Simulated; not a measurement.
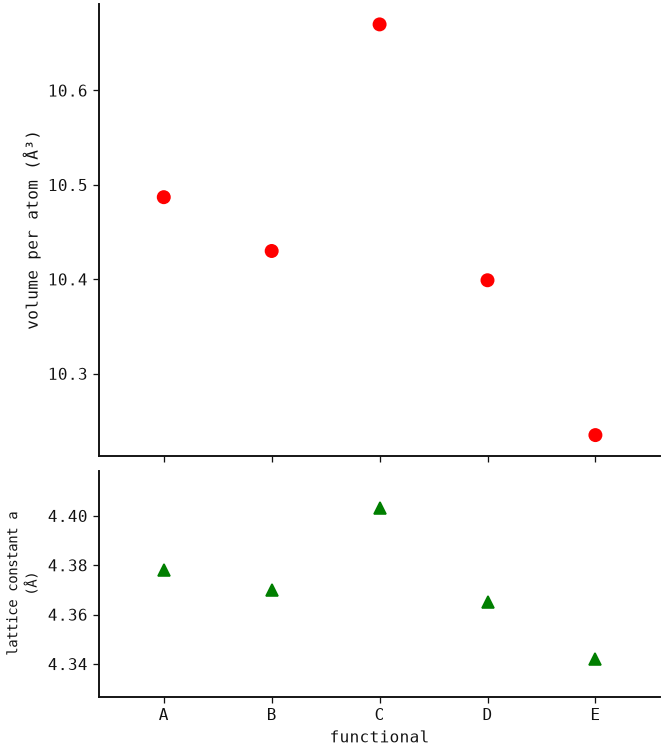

The figure shows the volume per atom by functional, with the lattice constant a below, for AlN. The labels are replaced by letters. In alphabetical order the cases are: HSE06; LDA; PBE; PBEsol; r2SCAN.

Method: relaxed lattice of one prototype by several density functionals, zero stress, symmetry kept, spin-unpolarised plane waves.

prototype zincblende; atoms in cell 2; periodic directions 3.

Which letter stands for which functional?

A: PBEsol (10.5 Å³); B: r2SCAN (10.4 Å³); C: PBE (10.7 Å³); D: HSE06 (10.4 Å³); E: LDA (10.2 Å³).

Timing: 5 timed runs behind this (inputs of 2 atoms) took 1 to 4.6 s of wall time each (median 1.3 s), on 8 threads of Intel Xeon 6975P-C (Granite Rapids). The hosts were shared with other jobs. The program was a development build.
